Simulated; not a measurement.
**Geometry relaxation, with input and output: Al₂O (part 2 of 2)**

Continued. System: Al₂O (6 atoms in the cell). Method: DFT PBE, scalar-relativistic, plane waves, PAW, no spin polarisation; cutoff 420 eV, 12×12×4 k-mesh, Gaussian smearing of 0.1 eV. The structure was made by a generator, so it may or may not be a known phase.

Geometry of the input (Å; fractional positions):
```
3.4122  0.0000  0.0000
0.0000  3.4122  0.0000
0.0000  0.0000  9.3261
Al 0.0000  0.0000  0.2500
Al 0.0000  0.0000  0.7500
Al 0.0000  0.5000  0.5000
Al 0.5000  0.0000  0.0000
O  0.5000  0.5000  0.0000
O  0.5000  0.5000  0.5000
```

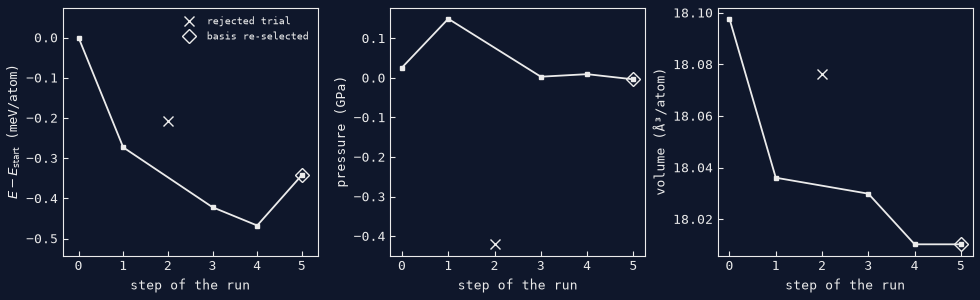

*Progress of the relaxation, step by step (the first geometry is step 0 here and step 1 in the log).*

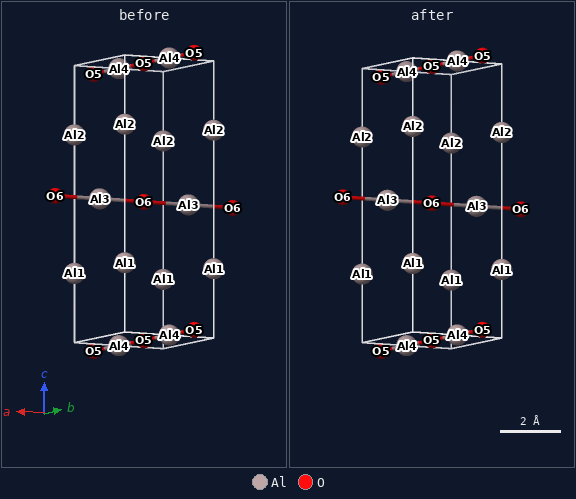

*Before (left) and after (right) the relaxation, at one scale (ball-and-stick view of the cell of the calculation, with bonded neighbours outside it, seen at an oblique angle).*

The energy falls by 0.5 meV per atom in 4 geometry steps. All forces vanish by symmetry, so only the cell relaxes. Pressure: 0.03 GPa at the start and 0.00 GPa at the end. The line search rejected the trial step at point 2 (counted from 0) and went back. The atoms keep their places relative to the cell (all moves are under 0.005 Å). The drawn cell changes as follows: a = b 3.412 → 3.422 Å (+0.3 %), c 9.326 → 9.227 Å (−1.1 %); the volume changes by −0.5 %. Among the contacts that change: Al3–O6 1.706 → 1.711 Å. The space group stays P4_2/mmc (No. 131). A last SCF at the same geometry on a re-selected plane-wave basis shifts the energy by +0.1 meV per atom. (Atoms are counted from 1 in the order of the input.)

```
basis re-selected at this cell: Δ(F+E_penalty+E_count) = +7.534e-4 eV, ΔP = -0.013 GPa vs the last step (what re-selecting the basis moved, of the pressure what is left beyond the Pulay correction that the steps carried, after the strain that the cell walked since its last selection, with what the two solves' SCF thresholds leave and, on support functions, any second-order correction that the steps lacked; it is no measure of the basis error at this ecutwfc). This SCF's stress stands 3.45e-2 GPa from its target on what of the cell is left free (relax.cell.stress_tol is 5.00e-2 GPa) and its largest allowed force component is 5.20e-18 eV/Å (relax.f_tol is 1.00e-2 eV/Å): within both
SCF converged after 6 iterations
Free energy (F): -3283.899921 eV
Harris-Foulkes:  -3283.899921 eV  (|F-HF|=0.00e0)
Internal energy: -3283.876446 eV  (E = F + TS)
E sigma→0 (E₀):  -3283.888183 eV
Entropy (-TS):   -0.023475 eV (-3.912 meV/atom)
Fermi energy:    4.606841 eV
--- Per-component energies (eV) ---
  E_band       = -45.537141
  E_kinetic    = 437.956724
  E_local      = -1105.181944  (includes V_loc(G=0)·N_el)
  E_nonlocal   = 138.284235
  E_hartree    = 433.776177
  E_xc         = -301.693349
  E_vxc        = -297.575799  (∫ρ·V_xc dr)
  E_paw        = -2185.894457  (= ΣΔE_a)
  E_vpaw       = -86.577602  (= ΣTr[D̂ρ^β])
  E_aug_tail   = 0.004895  (compensation charges beyond the density's cutoff)
  E_ewald      = -701.128727
  E_smearing   = -0.023475  (= −TS)
  E_closure    = -0.000000  (closes the sum)
  Σ components = -3283.899921   (vs F -3283.899921, Δ=0.00e0)
--- Forces (eV/Å), atoms counted from 1 ---
  atom   1  Al     0.00000000     0.00000000    -0.00000000
  atom   2  Al     0.00000000     0.00000000    -0.00000000
  atom   3  Al     0.00000000     0.00000000     0.00000000
  atom   4  Al    -0.00000000     0.00000000     0.00000000
  atom   5  O      0.00000000     0.00000000     0.00000000
  atom   6  O      0.00000000    -0.00000000     0.00000000
  max |Σ_I F_I| component: 1.04e-17 eV/Å
--- Stress (GPa, compression-positive) ---
        0.011456       0.000000       0.000000
        0.000000       0.011456       0.000000
        0.000000       0.000000      -0.034463
  P = ⅓ Tr σ = -0.0039 GPa (-0.039 kbar)
--- Band table (eV; the first three rows and the last of 84) ---
  k-point 0: bands = ["-14.4808", "-14.4629", "-2.4753", "-1.9928", "-1.2716", "-1.2716", "-0.1028", "1.0987", "1.2882", "1.2882", "2.5357", "5.5922", "5.7986", "9.5209", "9.5209", "9.6765", "9.6765", "9.7949"]
  k-point 1: bands = ["-14.4782", "-14.4656", "-2.4169", "-2.0804", "-1.2715", "-1.2715", "0.0435", "0.8441", "1.2880", "1.2880", "2.8927", "4.5929", "6.9606", "9.5273", "9.5273", "9.6789", "9.6789", "9.6927"]
  k-point 2: bands = ["-14.4719", "-14.4719", "-2.2622", "-2.2622", "-1.2714", "-1.2714", "0.4051", "0.4051", "1.2879", "1.2879", "3.6505", "3.6505", "8.3871", "8.3871", "9.5337", "9.5337", "9.6817", "9.6817"]
  k-point 83: bands = ["-14.0163", "-14.0163", "-2.8770", "-2.8770", "0.3491", "0.3491", "0.9940", "0.9940", "1.7431", "1.7431", "4.0311", "4.0311", "4.4646", "4.4646", "5.0107", "5.0107", "9.2561", "9.2561"]
--- Relaxed structure (5 steps of the walk, 4 accepted, 1 SCFs on fresh bases) ---
  F+E_penalty+E_count = -3283.89992058 eV   max|allowed force component| = 5.204e-18 eV/Å   (the final SCF, on the basis selected at the relaxed cell)
  cell:  # Å, volume = 108.0614 Å³
    - [3.4222312236664467, 1.7218548926417214e-35, 0.0]
    - [1.7218548926417214e-35, 3.4222312236664467, 0.0]
    - [0.0, 0.0, 9.22681731503577]
  atoms:
    - { symbol: Al, position: [3.3530873151713955e-37, 3.203806030591847e-37, 0.25] }
    - { symbol: Al, position: [3.8629403178892385e-36, -8.784629438719581e-37, 0.7500000000000001] }
    - { symbol: Al, position: [-5.052597324230905e-38, 0.5, 0.5] }
    - { symbol: Al, position: [0.5, 7.751143622399632e-37, -8.60458867515258e-37] }
    - { symbol: O, position: [0.5, 0.5, -8.60458867515258e-37] }
    - { symbol: O, position: [0.5, 0.5, 0.5] }
```

**Trajectory as extended XYZ (Å, eV, eV/Å), 6 frames, from step=1 to step=6**
```
6
Lattice="3.4122 0.0000 0.0000 0.0000 3.4122 0.0000 0.0000 0.0000 9.3261" Properties=species:S:1:pos:R:3:forces:R:3 step=1 energy=-3283.89787 pressure_GPa=0.03
Al    0.0000    0.0000    2.3315    0.0000   0.0000   0.0000
Al    0.0000    0.0000    6.9946    0.0000   0.0000   0.0000
Al    0.0000    1.7061    4.6630    0.0000   0.0000   0.0000
Al    1.7061    0.0000    0.0000    0.0000   0.0000   0.0000
O     1.7061    1.7061    0.0000    0.0000   0.0000   0.0000
O     1.7061    1.7061    4.6630    0.0000   0.0000   0.0000
6
Lattice="3.4140 0.0000 0.0000 0.0000 3.4140 0.0000 0.0000 0.0000 9.2846" Properties=species:S:1:pos:R:3:forces:R:3 step=2 energy=-3283.89951 pressure_GPa=0.15
Al    0.0000    0.0000    2.3211    0.0000   0.0000   0.0000
Al    0.0000    0.0000    6.9634    0.0000   0.0000   0.0000
Al    0.0000    1.7070    4.6423    0.0000   0.0000   0.0000
Al    1.7070    0.0000    0.0000    0.0000   0.0000   0.0000
O     1.7070    1.7070    0.0000    0.0000   0.0000   0.0000
O     1.7070    1.7070    4.6423    0.0000   0.0000   0.0000
6
Lattice="3.4320 0.0000 0.0000 0.0000 3.4320 0.0000 0.0000 0.0000 9.2082" Properties=species:S:1:pos:R:3:forces:R:3 step=3 energy=-3283.89912 pressure_GPa=-0.42 accepted=F
Al    0.0000    0.0000    2.3020    0.0000   0.0000   0.0000
Al    0.0000    0.0000    6.9061    0.0000   0.0000   0.0000
Al    0.0000    1.7160    4.6041    0.0000   0.0000   0.0000
Al    1.7160    0.0000    0.0000    0.0000   0.0000   0.0000
O     1.7160    1.7160    0.0000    0.0000   0.0000   0.0000
O     1.7160    1.7160    4.6041    0.0000   0.0000   0.0000
6
Lattice="3.4203 0.0000 0.0000 0.0000 3.4203 0.0000 0.0000 0.0000 9.2473" Properties=species:S:1:pos:R:3:forces:R:3 step=4 energy=-3283.90040 pressure_GPa=0.00
Al    0.0000    0.0000    2.3118    0.0000   0.0000   0.0000
Al    0.0000    0.0000    6.9355    0.0000   0.0000   0.0000
Al    0.0000    1.7102    4.6237    0.0000   0.0000   0.0000
Al    1.7102    0.0000    0.0000    0.0000   0.0000   0.0000
O     1.7102    1.7102    0.0000    0.0000   0.0000   0.0000
O     1.7102    1.7102    4.6237    0.0000   0.0000   0.0000
6
Lattice="3.4222 0.0000 0.0000 0.0000 3.4222 0.0000 0.0000 0.0000 9.2268" Properties=species:S:1:pos:R:3:forces:R:3 step=5 energy=-3283.90067 pressure_GPa=0.01
Al    0.0000    0.0000    2.3067    0.0000   0.0000   0.0000
Al    0.0000    0.0000    6.9201    0.0000   0.0000   0.0000
Al    0.0000    1.7111    4.6134    0.0000   0.0000   0.0000
Al    1.7111    0.0000    0.0000    0.0000   0.0000   0.0000
O     1.7111    1.7111    0.0000    0.0000   0.0000   0.0000
O     1.7111    1.7111    4.6134    0.0000   0.0000   0.0000
6
Lattice="3.4222 0.0000 0.0000 0.0000 3.4222 0.0000 0.0000 0.0000 9.2268" Properties=species:S:1:pos:R:3:forces:R:3 step=6 energy=-3283.89992 pressure_GPa=-0.00
Al    0.0000    0.0000    2.3067    0.0000   0.0000   0.0000
Al    0.0000    0.0000    6.9201    0.0000   0.0000   0.0000
Al    0.0000    1.7111    4.6134    0.0000   0.0000   0.0000
Al    1.7111    0.0000    0.0000    0.0000   0.0000   0.0000
O     1.7111    1.7111    0.0000    0.0000   0.0000   0.0000
O     1.7111    1.7111    4.6134    0.0000   0.0000   0.0000
```

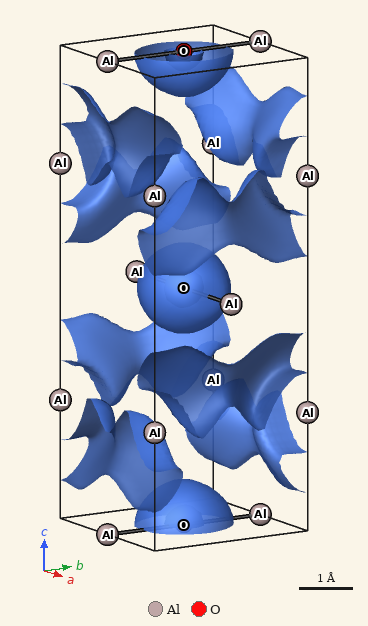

*Isosurface of the ELF at 0.7 (blue), seen at an oblique angle. Only the valence region is drawn (cores and ρ < 0.01 e/Å³ removed). Sticks mark near contacts. The outline is the cell set on symmetry axes.*

Profiles from the grid: Al–O (1.71 Å): the ELF is about 0.80 at the midpoint. In a PAW calculation such maps are meaningful between the atoms, not at the nuclei.

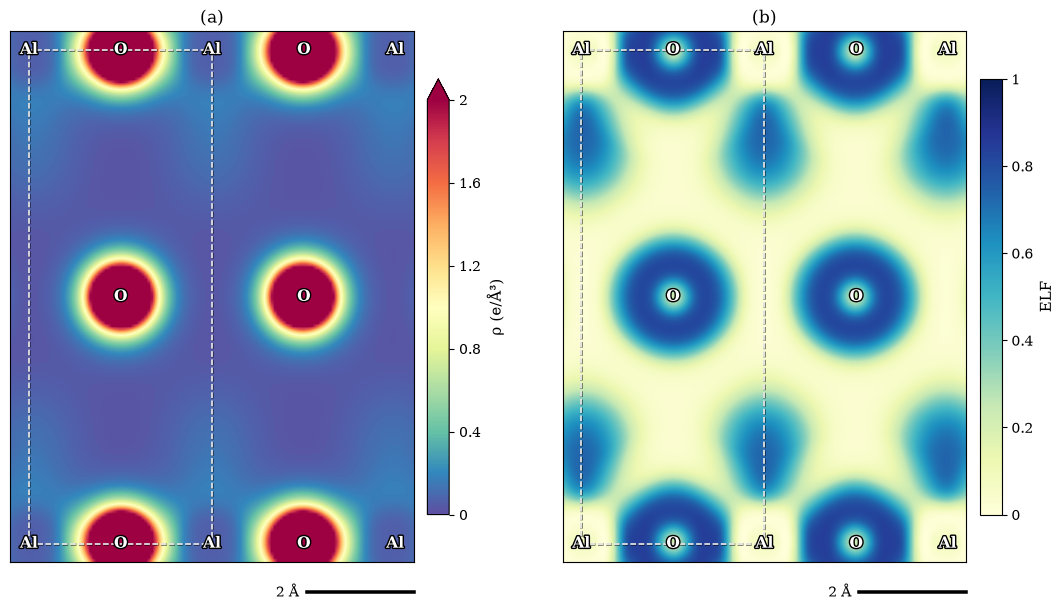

*(a) valence pseudo-density; (b) electron localisation function on the (010) plane of the conventional cell.*

The plane passes through Al and O nuclei. Al–O (1.71 Å): the density is about 0.83 e/Å³ at the midpoint; the ELF is about 0.80 at the midpoint. Away from the nuclei the density in this plane falls to 0.03 e/Å³ at its lowest.

**Results in brief**

```json
{"quantity": "outcome", "value": "converged"}
{"quantity": "space group (tolerance 0.01 Å)", "value": "P4₂/mmc (131)"}
{"quantity": "electrons treated", "value": "24"}
{"quantity": "free energy", "value": "−3283.8999 eV"}
{"quantity": "Fermi energy", "value": "4.607 eV"}
{"quantity": "gap on the k-point mesh", "value": "none (metallic)"}
{"quantity": "pressure", "value": "0.00 GPa"}
{"quantity": "final volume", "value": "108.06 Å³"}
{"quantity": "largest force (length of the vector) at the end", "value": "under 0.001 eV/Å"}
{"quantity": "final cell", "value": "a = 3.422 Å, b = 3.422 Å, c = 9.227 Å, α = 90.00°, β = 90.00°, γ = 90.00°"}
{"quantity": "wall time", "value": "55 s"}
{"quantity": "peak memory", "value": "0.43 GiB"}
```

Hardware used: one thread of Arm Neoverse V1. The host was shared with other jobs. The program was a development build.
